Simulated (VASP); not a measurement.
## Geometry relaxation, with input and output: Si (part 7 of 8)

Si (P1, 72 atoms in the cell); Kohn-Sham DFT of a periodic cell, PBE, VASP PAW PBE potentials, recommended, no spin polarisation (VASP 6.6.1); cutoff 520 eV, 2×2×2 k-mesh, Gaussian smearing of 0.05 eV. The structure was built on a prototype by a generator; it need not be a known phase. The run did not end well. It belongs to a series of runs on one base structure; here: supercell [3, 3, 4], atoms moved at random by about 0.05 A. The run did not end well; see the last part.

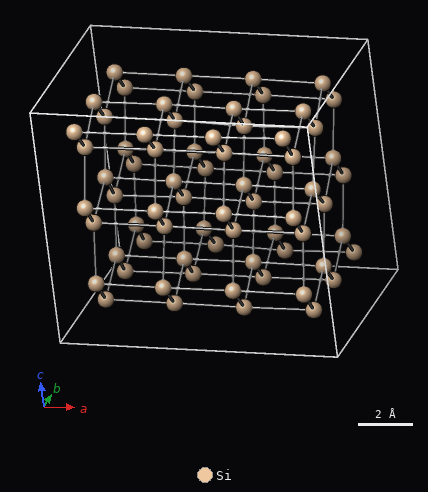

*The structure as given in the input (ball-and-stick view of the cell of the calculation, set on other vectors, seen slightly off an axis).*

Parts of OUTCAR, continued:
```
    101       3.5224      2.00000
    102       3.5352      2.00000
    103       3.5600      2.00000
    104       3.5711      2.00000
    105       3.5839      2.00000
    106       3.6199      2.00000
    107       3.6302      2.00000
    108       3.6474      2.00000
    109       3.6748      2.00000
    110       3.6808      2.00000
    111       3.6924      2.00000
    112       3.7042      2.00000
    113       3.7358      2.00000
    114       3.7414      2.00000
    115       3.7611      2.00000
    116       3.7841      2.00000
    117       4.2224      2.00000
    118       4.2251      2.00000
    119       4.2813      2.00000
    120       4.2969      2.00000
    121       4.3130      2.00000
    122       4.3775      2.00000
    123       4.9899      2.00000
    124       5.0024      2.00000
    125       5.0390      2.00000
    126       5.0738      2.00000
    127       5.0891      2.00000
    128       5.1122      2.00000
    129       5.1478      2.00000
    130       5.1626      2.00000
    131       5.2584      2.00000
    132       5.2819      2.00000
    133       5.3031      2.00000
    134       5.3486      2.00000
    135       5.3869      2.00000
    136       5.3981      2.00000
    137       5.4085      2.00000
    138       5.5149      2.00000
    139       5.5917      2.00000
    140       5.6542      2.00000
    141       5.6823      2.00000
    142       5.7441      2.00000
    143       6.3171      0.00186
    144       6.4125      0.00000
    145       6.4489      0.00000
    146       6.4740      0.00000
    147       6.6953      0.00000
    148       6.7032      0.00000
    149       6.7517      0.00000
    150       6.7842      0.00000
    151       6.8143      0.00000
    152       6.8319      0.00000
    153       6.8332      0.00000
    154       6.8419      0.00000
    155       6.8911      0.00000
    156       6.9137      0.00000
 [bands above 156 left out]

------------------------ aborting loop because EDIFF is reached ----------------------------------------

  FORCE on cell =-STRESS in cart. coord.  units (eV):
  Direction    XX          YY          ZZ          XY          YZ          ZX
  --------------------------------------------------------------------------------------
  -------------------------------------------------------------------------------------
  Total      -19.6510874    -21.1817953     69.5227076     -0.9547533     -0.1821218     -0.2684268
  in kB      -22.3995274    -24.1443232     79.2462912     -1.0882869     -0.2075937     -0.3059695
  external PRESSURE =      10.9008135 kB  Pullay stress =       0.0000000 kB

 VOLUME and BASIS-vectors are now :
 -----------------------------------------------------------------------------
  energy-cutoff  :      520.00
  volume of cell :     1405.59
      direct lattice vectors                 reciprocal lattice vectors
    12.362850000  0.000000000  0.000000000     0.080887498  0.046700271 -0.000000000
    -6.181410000 10.706550000  0.000000000     0.000000000  0.093400769  0.000000000
     0.000000000  0.000000000 10.619160000     0.000000000 -0.000000000  0.094169407

 POSITION                                       TOTAL-FORCE (eV/Angst)
 -----------------------------------------------------------------------------------
     -0.00756      2.38675      1.40837         0.170248     -0.079057      0.511959
     -0.00856      2.33257      3.88562         0.275131      0.444060     -0.561060
      0.03813      2.35410      6.74674        -0.344667      0.011610      0.326426
      0.00135      2.35793      9.15870        -0.099047     -0.002687     -0.221072
     -2.05271      5.97195      1.30650        -0.123580     -0.378107      0.011910
     -2.08556      5.95276      4.02327         0.135294     -0.004869     -0.127724
     -2.03958      5.93312      6.55790        -0.053281      0.178882      0.199683
     -2.08677      5.88316      9.32485         0.466271      0.401693     -0.073291
     -4.07005      9.48794      1.28375        -0.363214      0.334809      0.068530
     -4.12044      9.55340      4.01439        -0.100024     -0.085813     -0.135760
     -4.16672      9.55764      6.58995         0.096833     -0.256563      0.069504
     -4.15233      9.55299      9.30988         0.184492     -0.206641     -0.019256
      4.07845      2.41121      1.46883         0.336090     -0.124711      0.372717
      4.12891      2.40774      3.87580         0.032797     -0.195362     -0.582558
      4.06968      2.39347      6.72890         0.399471      0.088463      0.418305
      4.11138      2.38674      9.14347         0.159743      0.100946     -0.262979
      2.11770      5.90617      1.48379        -0.527192      0.293452      0.168559
      2.09619      5.96587      3.88231        -0.294972     -0.125629     -0.328798
      2.08222      5.95528      6.73418        -0.271596      0.072806      0.280641
      2.08191      5.96301      9.10688        -0.105328      0.032437     -0.099460
     -0.05338      9.46691      1.32641         0.254011      0.506539      0.273099
      0.05307      9.52996      3.96967        -0.350356      0.127576     -0.348002
      0.05099      9.48997      6.67000        -0.389540      0.126654      0.315761
      0.03427      9.49563      9.23556        -0.237159      0.233425     -0.259324
      8.30018      2.39945      1.46831        -0.424874     -0.261382      0.089550
      8.24713      2.36285      3.88043        -0.174271     -0.229843     -0.233920
      8.25392      2.34670      6.76583        -0.001023     -0.038497     -0.184823
      8.27987      2.43439      9.10797        -0.143342     -0.547466      0.160859
      6.14219      5.91078      1.39455         0.246570      0.271710      0.212862
      6.20146      5.89480      3.92600        -0.332715      0.183667     -0.115700
      6.13365      5.97380      6.59937         0.173066     -0.321815      0.326510
      6.19879      5.92519      9.29577        -0.228489      0.049328     -0.358762
      4.12457      9.52193      1.42200        -0.117911     -0.197515      0.301090
      4.07565      9.57389      3.91781         0.279503     -0.064510     -0.457122
      4.14026      9.48993      6.66806        -0.098945      0.250794      0.605169
      4.14169      9.49167      9.19210        -0.131424      0.347161     -0.453419
      2.07493      1.22169      1.20593        -0.219006     -0.302105     -0.197809
      2.10990      1.23661      4.10958        -0.325085     -0.241063     -0.071307
      2.06512      1.20274      6.51722        -0.080974     -0.006382     -0.010304
      2.06862      1.19841      9.39116        -0.052842      0.144711      0.259558
     -0.02862      4.75599      1.23247         0.531534      0.105276     -0.248993
     -0.01365      4.75847      4.13628         0.212301     -0.078769     -0.460656
      0.05110      4.72751      6.48354        -0.133077      0.111912      0.352390
      0.04493      4.74280      9.37821        -0.201746      0.040996      0.297285
     -2.05717      8.28019      1.37064        -0.057033      0.227498      0.200123
     -2.03871      8.34153      3.94641        -0.050738      0.038194     -0.239315
     -2.10299      8.35212      6.67601         0.322467     -0.178472      0.171772
     -2.11077      8.30447      9.21439         0.254143     -0.059945     -0.102209
      6.13905      1.19210      1.21754         0.293240      0.061409     -0.283069
      6.16000      1.21840      4.12746         0.253930     -0.107647     -0.304434
      6.14076      1.18725      6.46726         0.211276      0.011127      0.342074
      6.20779      1.24147      9.38828         0.047281     -0.207780      0.337872
      4.14071      4.75051      1.18284        -0.284959     -0.181061     -0.409426
      4.10697      4.71491      4.15341         0.193650      0.453889     -0.278336
      4.08422      4.77997      6.48299         0.175116     -0.234375      0.353400
      4.10978      4.77348      9.39359         0.080140     -0.206489      0.260609
      2.03106      8.33235      1.24544         0.299977     -0.340826     -0.364230
      2.09713      8.36450      4.06280        -0.164539     -0.374266      0.048834
      2.11354      8.31333      6.48733        -0.195974     -0.088696     -0.096332
      2.09936      8.31742      9.40664        -0.069847     -0.057990      0.456767
     10.33918      1.16607      1.23225        -0.166556      0.172902     -0.328739
     10.29742      1.20646      4.11232        -0.088519      0.045812     -0.448651
     10.34802      1.14226      6.39806        -0.169590      0.308966      0.657541
     10.28741      1.19189      9.47997         0.104677     -0.103049      0.153488
      8.23287      4.80161      1.30510         0.176553     -0.237226     -0.275816
      8.25493      4.70207      3.97963         0.063838      0.268323      0.165957
      8.22008      4.77606      6.58364         0.075043     -0.183595     -0.041112
      8.23817      4.75604      9.32916        -0.045747     -0.000620      0.213169
      6.18741      8.29389      1.32417         0.045330      0.151508     -0.129260
      6.11364      8.34020      3.96250         0.419028     -0.074857      0.006705
      6.15660      8.31519      6.60967         0.247373      0.155578      0.064631
      6.19223      8.30528      9.30596         0.002762      0.031568      0.057719
 -----------------------------------------------------------------------------------
    total drift:                                0.006174      0.015141     -0.006197

  FREE ENERGIE OF THE ION-ELECTRON SYSTEM (eV)
  ---------------------------------------------------
  free  energy   TOTEN  =      -362.3990172501 eV

  energy  without entropy=     -362.3640539791  energy(sigma->0) =     -362.38153561
```

CONTCAR:
```
Si
    1.000000000000000
    12.3628499999999999    0.0000000000000000    0.0000000000000000
    -6.1814099999999996   10.7065500000000000    0.0000000000000000
     0.0000000000000000    0.0000000000000000   10.6191600000000008
  Si
    72
Direct
     0.1108508065460477    0.2229245755730792    0.1326254474921268
     0.1082391825115346    0.2178635799283951    0.3659060773488001
     0.1130210857620528    0.2198747346135301    0.6353369253002720
     0.1102252899973512    0.2202327116059015    0.8624696899619753
     0.1128528284975046    0.5577847388493161    0.1230320700712104
     0.1092997799242990    0.5559921266331711    0.3788689727068220
     0.1121018982610522    0.5541582878919568    0.6175535183886962
     0.1059514668025396    0.5494916594702735    0.8781159198851344
     0.1138735330275639    0.8861812845009445    0.1208901464768676
     0.1128546090432980    0.8922951928867068    0.3780328944985637
     0.1093090517102362    0.8926912680428342    0.6205718782775590
     0.1102561695914749    0.8922569383475251    0.8767056412888729
     0.4424997379942553    0.2252091930052164    0.1383188186985512
     0.4464188372984992    0.2248845955760002    0.3649814488913368
     0.4409622868128107    0.2235520764820048    0.6336568678509767
     0.4440209048483564    0.2229234059764540    0.8610354231131151
     0.4471149060090335    0.5516405190987140    0.1397277760091843
     0.4481631752790524    0.5572166194068240    0.3655944833455761
     0.4465386696350552    0.5562275597667237    0.6341536387749637
     0.4468747120287038    0.5569495194117122    0.8575898397387925
     0.4377896563332419    0.8842165308509837    0.1249072779904829
     0.4493441297137065    0.8901057115815768    0.3738214729442231
     0.4473087952488554    0.8863703469939959    0.6281098952381562
     0.4462202073743505    0.8868986898072844    0.8697074728805605
     0.7834359197429590    0.2241107708102008    0.1382695611522457
     0.7774352596014722    0.2206923851068316    0.3654174449272248
     0.7772298978587230    0.2191831836978609    0.6371340047587394
     0.7834243346545400    0.2273737147154013    0.8576920808685430
     0.7728615704321835    0.5520715242160348    0.1313239714023230
     0.7769091154690606    0.5505788176559462    0.3697092245889811
     0.7751137202666712    0.5579573538863452    0.6214585187916326
     0.7781120783527634    0.5534169860608716    0.8753770336390980
     0.7783030679347671    0.8893557666150934    0.1339091163913864
     0.7767724557571484    0.8942088241854580    0.3689381638529821
     0.7780771883811267    0.8863666893410407    0.6279268519314950
     0.7782746526703215    0.8865294632617958    0.8656145620061562
     0.2248887086734053    0.1141064142170154    0.1135617775587510
     0.2284145726219187    0.1155005115115580    0.3869967057680644
     0.2232105281503748    0.1123369050935804    0.6137227263321609
     0.2232911376616404    0.1119322286403805    0.8843604295701633
     0.2197905872935356    0.4442128471137487    0.1160613504828357
     0.2211178806673684    0.4444448231865689    0.3895110153762044
     0.2249097832623096    0.4415533951712691    0.6105507089155698
     0.2251246744001631    0.4429813973508813    0.8831407577746259
     0.2202881180038902    0.7733762848319726    0.1290721719825344
     0.2246455103247197    0.7791055144711201    0.3716307139186013
     0.2199401591231373    0.7800941036057117    0.6286756925131044
     0.2170856975697909    0.7756436930339211    0.8677135024734209
     0.5522442505271934    0.1113435041409629    0.1146551971609637
     0.5551670897235138    0.1137999354187004    0.3886800798066299
     0.5521560817720870    0.1108902608364773    0.6090182249549906
     0.5601096148716826    0.1159538037979403    0.8840892049694186
     0.5567820798139296    0.4437013565371486    0.1113872750382481
     0.5523902169807386    0.4403765944429885    0.3911238813511132
     0.5535881102457538    0.4464530932041317    0.6104996221998885
     0.5553528163685284    0.4458470989073938    0.8845884338829754
     0.5534101708082366    0.7782475310689798    0.1172826355468284
     0.5602558392302630    0.7812511291780190    0.3825915669825466
     0.5591939150190975    0.7764716540214182    0.6109077561524132
     0.5582373964193809    0.7768532453985100    0.8858178128595423
     0.8907662110031249    0.1089117192746768    0.1160398547332273
     0.8892746833122249    0.1126843291330306    0.3872545791634168
     0.8903692586522530    0.1066879024515575    0.6025015541261879
     0.8877848464145730    0.1113237248548605    0.8927234210598137
     0.8901722388431011    0.4484737561674247    0.1229007564081091
     0.8873081261136584    0.4391767772235663    0.3747597442259495
     0.8879454936268389    0.4460880465747424    0.6199770691813355
     0.8884732662408141    0.4442179524171956    0.8785217789016158
     0.8878105144356595    0.7746553040472554    0.1246963150697778
     0.8840061252269521    0.7789807339623837    0.3731466951403515
     0.8863137409932005    0.7766447798166902    0.6224288291622899
     0.8887325742323402    0.7757193030422422    0.8763370277726743

  0.00000000E+00  0.00000000E+00  0.00000000E+00
  0.00000000E+00  0.00000000E+00  0.00000000E+00
  0.00000000E+00  0.00000000E+00  0.00000000E+00
  0.00000000E+00  0.00000000E+00  0.00000000E+00
  0.00000000E+00  0.00000000E+00  0.00000000E+00
  0.00000000E+00  0.00000000E+00  0.00000000E+00
  0.00000000E+00  0.00000000E+00  0.00000000E+00
  0.00000000E+00  0.00000000E+00  0.00000000E+00
  0.00000000E+00  0.00000000E+00  0.00000000E+00
  0.00000000E+00  0.00000000E+00  0.00000000E+00
  0.00000000E+00  0.00000000E+00  0.00000000E+00
  0.00000000E+00  0.00000000E+00  0.00000000E+00
  0.00000000E+00  0.00000000E+00  0.00000000E+00
  0.00000000E+00  0.00000000E+00  0.00000000E+00
  0.00000000E+00  0.00000000E+00  0.00000000E+00
  0.00000000E+00  0.00000000E+00  0.00000000E+00
  0.00000000E+00  0.00000000E+00  0.00000000E+00
  0.00000000E+00  0.00000000E+00  0.00000000E+00
  0.00000000E+00  0.00000000E+00  0.00000000E+00
  0.00000000E+00  0.00000000E+00  0.00000000E+00
  0.00000000E+00  0.00000000E+00  0.00000000E+00
  0.00000000E+00  0.00000000E+00  0.00000000E+00
  0.00000000E+00  0.00000000E+00  0.00000000E+00
  0.00000000E+00  0.00000000E+00  0.00000000E+00
  0.00000000E+00  0.00000000E+00  0.00000000E+00
  0.00000000E+00  0.00000000E+00  0.00000000E+00
  0.00000000E+00  0.00000000E+00  0.00000000E+00
  0.00000000E+00  0.00000000E+00  0.00000000E+00
  0.00000000E+00  0.00000000E+00  0.00000000E+00
  0.00000000E+00  0.00000000E+00  0.00000000E+00
  0.00000000E+00  0.00000000E+00  0.00000000E+00
  0.00000000E+00  0.00000000E+00  0.00000000E+00
  0.00000000E+00  0.00000000E+00  0.00000000E+00
  0.00000000E+00  0.00000000E+00  0.00000000E+00
  0.00000000E+00  0.00000000E+00  0.00000000E+00
  0.00000000E+00  0.00000000E+00  0.00000000E+00
  0.00000000E+00  0.00000000E+00  0.00000000E+00
  0.00000000E+00  0.00000000E+00  0.00000000E+00
  0.00000000E+00  0.00000000E+00  0.00000000E+00
  0.00000000E+00  0.00000000E+00  0.00000000E+00
  0.00000000E+00  0.00000000E+00  0.00000000E+00
  0.00000000E+00  0.00000000E+00  0.00000000E+00
  0.00000000E+00  0.00000000E+00  0.00000000E+00
  0.00000000E+00  0.00000000E+00  0.00000000E+00
  0.00000000E+00  0.00000000E+00  0.00000000E+00
  0.00000000E+00  0.00000000E+00  0.00000000E+00
  0.00000000E+00  0.00000000E+00  0.00000000E+00
  0.00000000E+00  0.00000000E+00  0.00000000E+00
  0.00000000E+00  0.00000000E+00  0.00000000E+00
  0.00000000E+00  0.00000000E+00  0.00000000E+00
  0.00000000E+00  0.00000000E+00  0.00000000E+00
  0.00000000E+00  0.00000000E+00  0.00000000E+00
  0.00000000E+00  0.00000000E+00  0.00000000E+00
  0.00000000E+00  0.00000000E+00  0.00000000E+00
  0.00000000E+00  0.00000000E+00  0.00000000E+00
  0.00000000E+00  0.00000000E+00  0.00000000E+00
  0.00000000E+00  0.00000000E+00  0.00000000E+00
  0.00000000E+00  0.00000000E+00  0.00000000E+00
  0.00000000E+00  0.00000000E+00  0.00000000E+00
  0.00000000E+00  0.00000000E+00  0.00000000E+00
  0.00000000E+00  0.00000000E+00  0.00000000E+00
  0.00000000E+00  0.00000000E+00  0.00000000E+00
  0.00000000E+00  0.00000000E+00  0.00000000E+00
  0.00000000E+00  0.00000000E+00  0.00000000E+00
  0.00000000E+00  0.00000000E+00  0.00000000E+00
  0.00000000E+00  0.00000000E+00  0.00000000E+00
  0.00000000E+00  0.00000000E+00  0.00000000E+00
  0.00000000E+00  0.00000000E+00  0.00000000E+00
  0.00000000E+00  0.00000000E+00  0.00000000E+00
  0.00000000E+00  0.00000000E+00  0.00000000E+00
  0.00000000E+00  0.00000000E+00  0.00000000E+00
  0.00000000E+00  0.00000000E+00  0.00000000E+00
```

Cost: the PBE relaxation behind this (72 atoms in its input) lasted 9.5 min of wall time on one NVIDIA H100 GPU, with one MPI rank of AMD EPYC 7R13 (Zen 3). The command was `mpirun -np 1 vasp_std > vasp.out`. The host was shared with other jobs.
